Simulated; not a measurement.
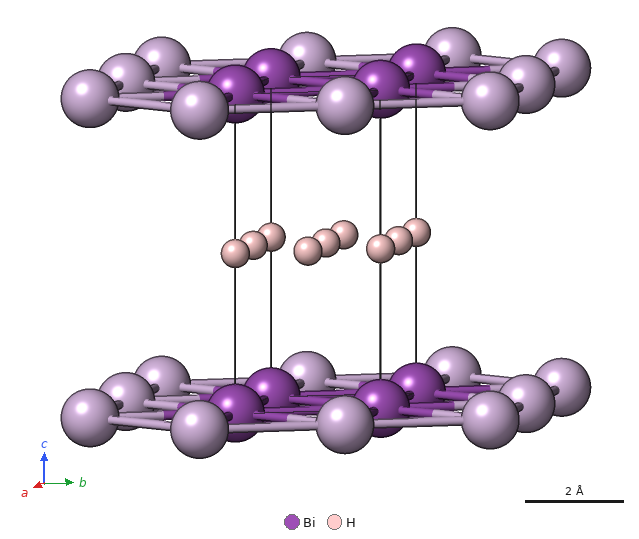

A ball-and-stick rendering, viewed slightly off an axis. The frame is the conventional unit cell; atoms at its boundary are shown with their periodic copies. Bonded atoms from the next cells complete the picture, in fainter colours. Cell: a = 3.10 Å, b = 3.10 Å, c = 6.57 Å, α = 90.00°, β = 90.00°, γ = 120.00°.

Provenance: a random cell made by a generator, so it need not be a real form of the compound. Earlier steps of the study may have refined or changed the cell and positions. It went into a calculation with the program.

### Describe the arrangement of the atoms.

Chemical formula BiH₄. Space group P6/mmm (No. 191), lattice primitive hexagonal. In the cell are 1 Bi, 4 H, which makes 1 formula unit. Numbers of bonded neighbours, as drawn: Bi 6.

Computational set-up: unnamed code, DFT PBE, scalar-relativistic, plane waves, PAW, a 420 eV plane-wave basis, k-points on a 15×15×6 grid, Gaussian smearing of 0.1 eV, no spin polarisation.

### Predict the gap.

No gap: in this calculation bands cross the Fermi level.

### What does a Bader analysis give?

Bi +0.06 e; H -0.02 e.

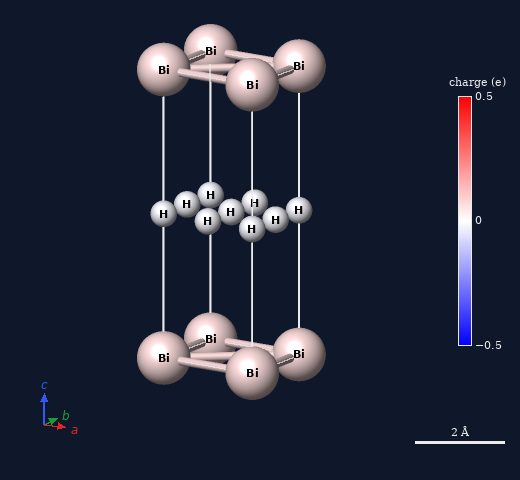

The atoms coloured by those charges. The run's cell of 5 atoms is drawn.

### Is this an equilibrium geometry for the method given?

Yes. All forces vanish to within 0.01 eV/Å. The pressure is 0.0 GPa, close to zero.

Run time: the PBE single point behind this (5 atoms in its input) took 32 s on one thread of Arm Neoverse V1, with a peak memory of 0.39 GiB. The command was `dft run input.yaml --threads 1 --pin off --max-ram 2048MiB --backend cpu --events-out ev --progress --plain --runs-dir out`. The host was shared with other jobs. The program was a development build.
